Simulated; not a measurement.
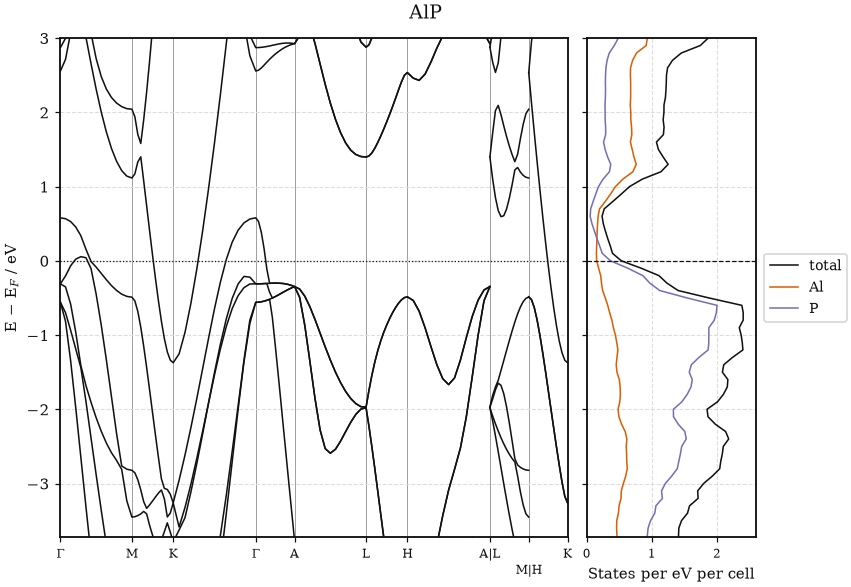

What does this figure show?

Band structure and density of states of AlP, space group P6_3/mmc (No. 194), 4 atoms in the cell. Computed with an electronic-structure code: DFT PBE, scalar-relativistic, plane waves, PAW, no spin polarisation, 12×12×8 k mesh, Gaussian smearing of 0.1 eV. Energies are counted from the Fermi level. The partial curves are projected on Löwdin-orthogonalised atomic shells.

A metal: bands cross the Fermi level along this path. Bands cross the Fermi level on Γ–M, M–K, K–Γ, Γ–A and H–K, and not on A–L, L–H, H–A and L–M. At A the nearest levels lie 0.35 eV below and 2.92 eV above the Fermi level. The density of states at the Fermi level isn't well fixed here: it changes fast, and within 0.3 eV it runs from 0.32 to 1.2 per eV and cell.

The structure is an invented one, so it need not be a known or stable phase.

Time and hardware: the PBE single point behind this (4 atoms in its input) took 42 s of wall time on one thread of Arm Neoverse V1, with a peak memory of 0.37 GiB. The host was shared with other jobs. The program was a development build.
